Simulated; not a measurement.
```yaml
crystal:
  lattice:
    - [2.53240, 0.00000, 0.00000]
    - [0.00000, 2.53240, 0.00000]
    - [0.00000, 0.00000, 2.53240]
  atoms:
    - { symbol: Si, position: [0.00000, 0.00000, 0.00000] }
```

Space group Pm-3m.

Computed with DFT, PBE, PAW with the program's default frozen-core files, scalar-relativistic.

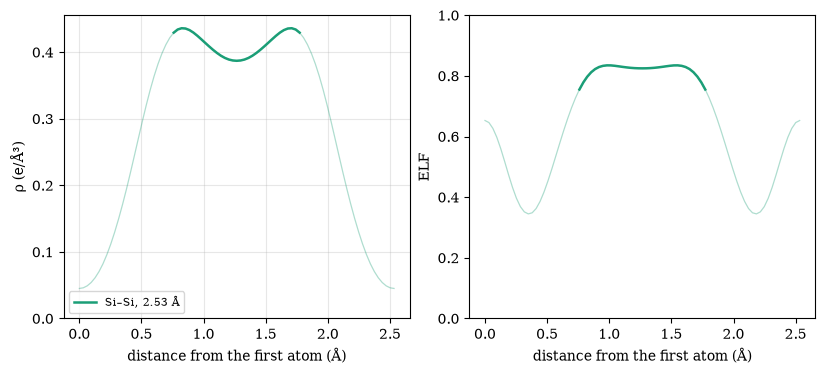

Si. Valence electron density and ELF along straight lines between neighbouring atoms. Thin, pale parts lie inside the atomic spheres.

The density is the valence pseudo-density of a PAW calculation; it isn't the true density close to the nuclei.

Q: What can be read from the curves?

A: Si–Si (2.53 Å): the density is about 0.39 e/Å³ at the midpoint; the ELF peaks at about 0.85 between the atoms.

Cost: the run behind this took 6.8 s on one thread (processor not recorded). Launch command: `dft run input.yaml --threads 1 --pin off --max-ram 2048MiB --backend cpu --events-out ev --progress --plain --runs-dir out`. The program was a development build.
